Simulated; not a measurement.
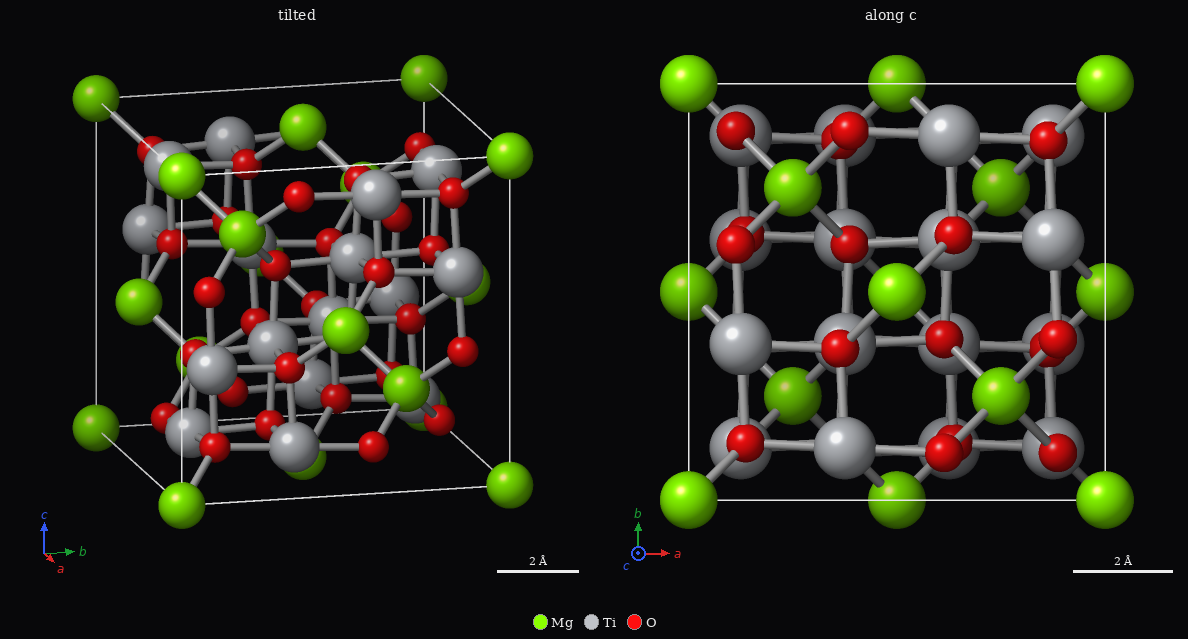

An orthographic ball-and-stick view of the structure, slightly off an axis and along the c axis. Atoms at the boundary of the conventional unit cell (the box) are drawn once for each face, edge or corner they touch. Cell: a = 8.44 Å, b = 8.44 Å, c = 8.44 Å, α = 90.00°, β = 90.00°, γ = 90.00°.

About the cell: it is a generated cell, made by putting these elements into a known structure type (the compound may or may not exist in this form), and it is unrelaxed. It was run through an electronic-structure code as a DFT input.

### Characterise what is shown.

The stoichiometry is MgTi$_{2}$O$_{4}$. The lattice is face-centred cubic and the space group Fd-3m (No. 227). It belongs to the family called spinel. Counting shared atoms by their share gives 8 Mg, 16 Ti, 32 O, or 56 atoms. Mg is linked to four O in a tetrahedral arrangement at about 2.0 Å. About every Ti there are six O in a distorted octahedral arrangement at about 2.0 Å. O is surrounded by three Ti and one Mg in a distorted tetrahedral arrangement (about 2.0 Å to Ti, 2.0 Å to Mg). Some metal-metal contacts may not be counted. The bonds build a three-dimensional framework.

Calculation details: DFT, PAW plane waves, PBE+U; a basis cut at 420 eV, k-points about 0.26 Å⁻¹ apart, Methfessel-Paxton smearing of 0.075 eV, U_eff = 3.19 eV on Ti d, collinear spins.

### Which atoms carry magnetic moments in this run, and how do they order?

The state reached is antiferromagnetic. Sizes: Ti 0.7 μB; net moment 0.0 μB in the run's cell of 14 atoms.

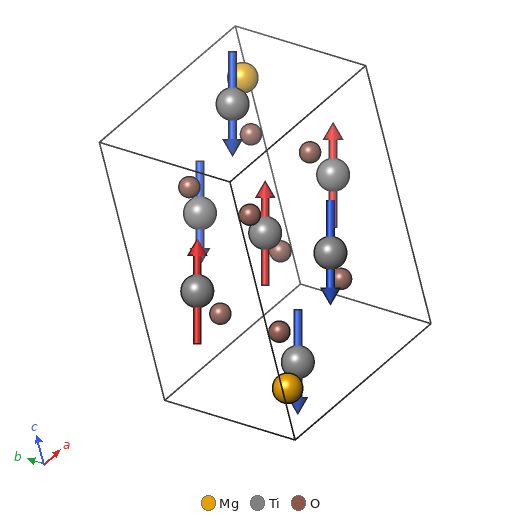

Site moments above 0.25 μB as arrows, small induced ones on non-metal atoms left out (red along the largest or up, blue against, purple across). The run's cell of 14 atoms is drawn, so axes and origin can differ from the first picture.

### Predict the gap.

A semiconductor at this level, with a gap of 1.54 eV on the k-mesh.

### Predict the Bader charges.

Mg +1.73 e; Ti +2.00 e; O -1.43 e.

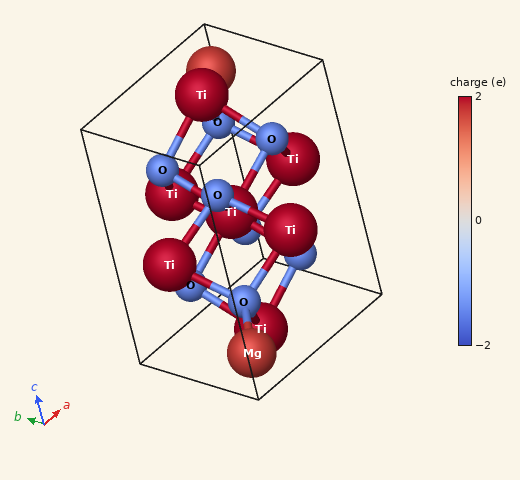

The atoms coloured by those charges. The run's cell of 14 atoms is drawn, so axes and origin can differ from the first picture.

### Does the calculation find this structure at rest?

No. The largest force is 1.31 eV/Å, on O. The pressure is 17.1 GPa, so the cell would expand.

Timing: the run behind this (14 atoms in its input) needed 4.9 min of wall time on 2 threads (processor not recorded). The program was a development build.
